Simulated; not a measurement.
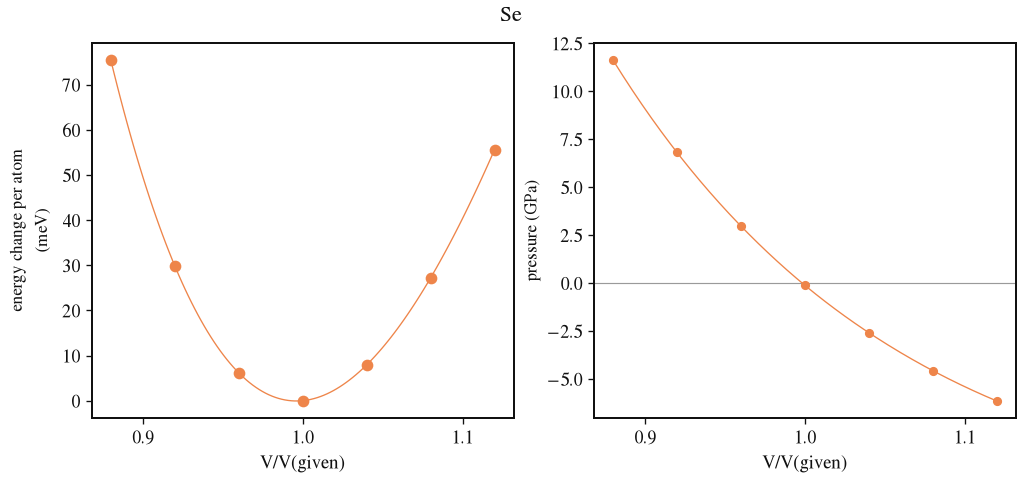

The figure shows the energy change per atom and pressure against V/V(given) for Se, space group Fm-3m (No. 225).

Cell as given: a = 3.069 Å, b = 3.069 Å, c = 3.069 Å, α = 60.00°, β = 60.00°, γ = 60.00°; 1 atom.

Computed with an electronic-structure code: plane-wave DFT, scalar-relativistic PAW made under PBE with cores redone for the functional, no dispersion; the given relaxed cell is scaled uniformly, energy at zero smearing counts from the unscaled cell, pressure at the given Fermi-Dirac smearing is positive in compression. Level: r2SCAN, no spin polarisation.

- wave cutoff: 500 eV
- smearing width: 0.1 eV
- k mesh: 14×14×14

V(given) is 20.44 Å³/atom.

> What equilibrium volume and bulk modulus follow from the curve?

A third-order Birch–Murnaghan fit gives V0 = 20.36 Å³/atom, B0 = 69.9 GPa and B′ = 4.4.

> What does the pressure do across the range?

It falls from 11.62 GPa at V/V(given) 0.88 to −6.15 GPa at 1.12, and changes sign near 1.00.

Cost: 7 timed runs behind this (r2SCAN equation of state) took 5.4 to 7.2 s of wall time each (median 6.7 s), on one thread of Intel Xeon Platinum 8259CL (Skylake/Cascade Lake). The hosts were shared with other jobs. The program was a development build.
